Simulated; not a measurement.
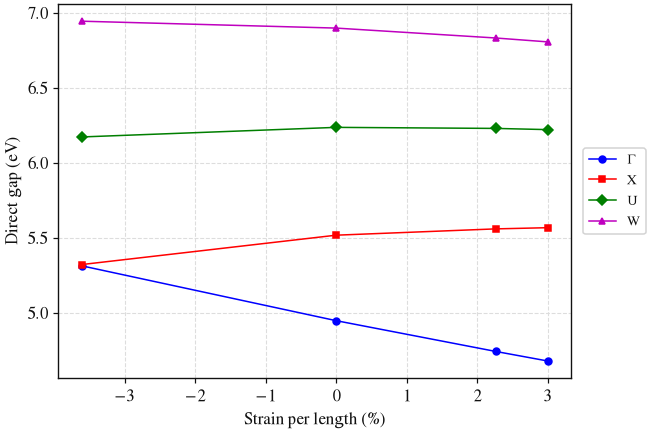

Direct gap at each named k point. The names follow the standardised cell of this lattice; in reduced coordinates of the cell that was run, X is (0.5, 0, 0.5), U is (0.625, 0.25, 0.625) and W is (0.5, 0.25, 0.75).

System: rocksalt CsCl, space group Fm-3m (No. 225), 2 atoms in the primitive cell, relaxed with r2SCAN; unstrained, cubic a = 7.005 Å. All lengths are scaled by the strain listed; symmetry fixes the atoms. Points keep the names and reduced coordinates of the unstrained primitive cell. Method: PBE, built-in PAW set, no spin polarisation, no spin-orbit coupling, 6×6×6 k mesh, 420 eV cutoff.

How does each gap move from −3.61 % to +3 %?

Answer. Γ falls by 0.63 eV, X rises by 0.25 eV, U rises by 0.05 eV and W falls by 0.14 eV.

How fast do these gaps move with strain?

Answer. Straight lines through the points have slopes of −96 at Γ, +38 at X, +8 at U and −21 at W (meV for each 1 % of strain). The points bend away from straight lines by up to 0.04 eV, so these are means over the range.

The values:
| strain | Γ (eV) | X (eV) | U (eV) | W (eV) |
| --- | --- | --- | --- | --- |
| −3.61 % | 5.31 | 5.32 | 6.17 | 6.94 |
| 0 % | 4.95 | 5.52 | 6.23 | 6.90 |
| +2.26 % | 4.74 | 5.56 | 6.23 | 6.83 |
| +3 % | 4.68 | 5.57 | 6.22 | 6.80 |

The smallest gap over all k points computed is 5.18, 4.93, 4.74 and 4.68 eV in turn; it lies up to 0.13 eV under the lowest value plotted. Spin-orbit coupling is left out, which matters for Cs. LDA, GGA and most meta-GGA functionals understate gaps. The usual form of CsCl is CsCl-type.

Cost: 4 timed runs behind this (PBE single point; inputs of 2 atoms) took 0.52 to 1.3 s of wall time each, on 2 to 4 threads (processor not recorded). Launch command of the longest: `dft run input.yaml --threads 4 --pin off --max-ram 3686MiB --backend cpu --events-out ev --progress --plain --runs-dir out`. The program was a development build.
